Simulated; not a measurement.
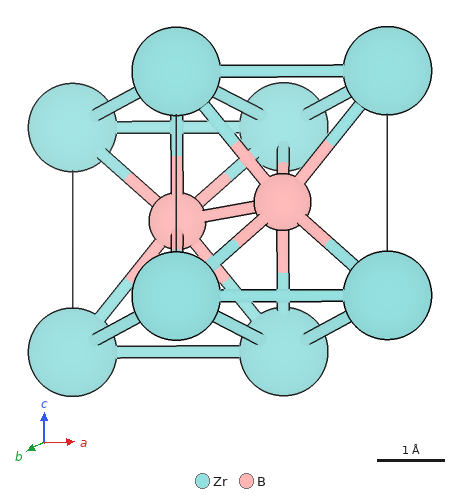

Reference structure: solid ZrB2 (built on the AlB2 type). Style: ball-and-stick. Shown: the cell of the calculation, from a free direction.

Method: DFT PBE, spin-orbit coupling, plane waves, PAW. Set-up: plane-wave cutoff 420 eV; k-point mesh 12 × 12 × 10; occupations gaussian; smearing width 0.05 eV; spin-orbit.

Now this is done to it. The volume is changed by −4.0 %. The cell's shape and the atoms are relaxed at that volume.

Predict the response.

Answer. Energy change: +13.1 meV per atom. The pressure goes from 0.0 to 10.5 GPa. It is metallic before and after. The volume changes by −4.0 %, with a = b 3.171 → 3.131 Å (−1.3 %), c 3.542 → 3.488 Å (−1.5 %). The atoms keep their places relative to the cell (all moves are under 0.005 Å). Near-neighbour distances before and after: Zr–Zr 3.171 → 3.131 Å, B–Zr 2.547 → 2.512 Å, B–B 1.831 → 1.808 Å. The space group stays P6/mmm (No. 191).

The changed structure in the same view:

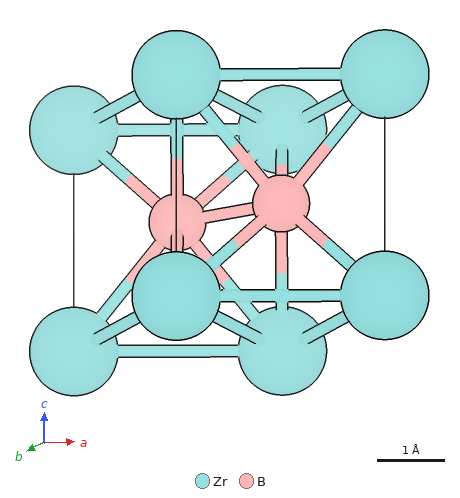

Cost: of two timed runs behind this (PBE fixed-volume relaxation with spin-orbit coupling; inputs of 3 atoms), the shorter took 10 s of wall time and the longer 14 s, on 4 threads of Arm Neoverse V1. The hosts were shared with other jobs. The program was a development build.
